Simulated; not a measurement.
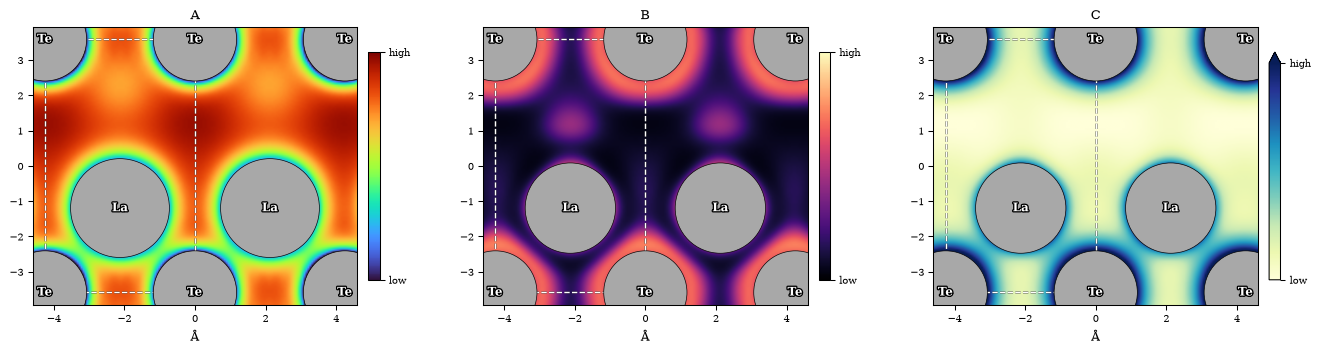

LaTe: 3 fields on the (110) plane of the conventional cell, with unlabelled colour scales. Grey discs cover the atomic cores.

Space group P-6m2; built by placing these elements on a known structure type; computed pressure about 5 GPa in this cell; computed without spin polarisation.

Level of theory: DFT, PAW plane waves, r2SCAN.

**Match the panels to the quantities (electron localisation function, electrostatic potential energy of an electron and valence pseudo-density).**

Panel A: electrostatic potential energy of an electron (low next to the atoms, rising into the space between them). Panel B: electron localisation function. Panel C: valence pseudo-density. From the grid: La–Te (3.20 Å): ρ at the midpoint is about 0.22 e/Å³; the ELF peaks at about 0.65 in the valence shell of Te, 1.2 Å from its nucleus, and drops to about 0.15 between the two atoms.

Cost: the run behind this (2 atoms in its input) took 20 s (wall time) on one thread (processor not recorded). The command was `dft run input.yaml --threads 1 --pin off --max-ram 2560MiB --backend cpu --events-out ev --progress --plain --runs-dir out`. The program was a development build.
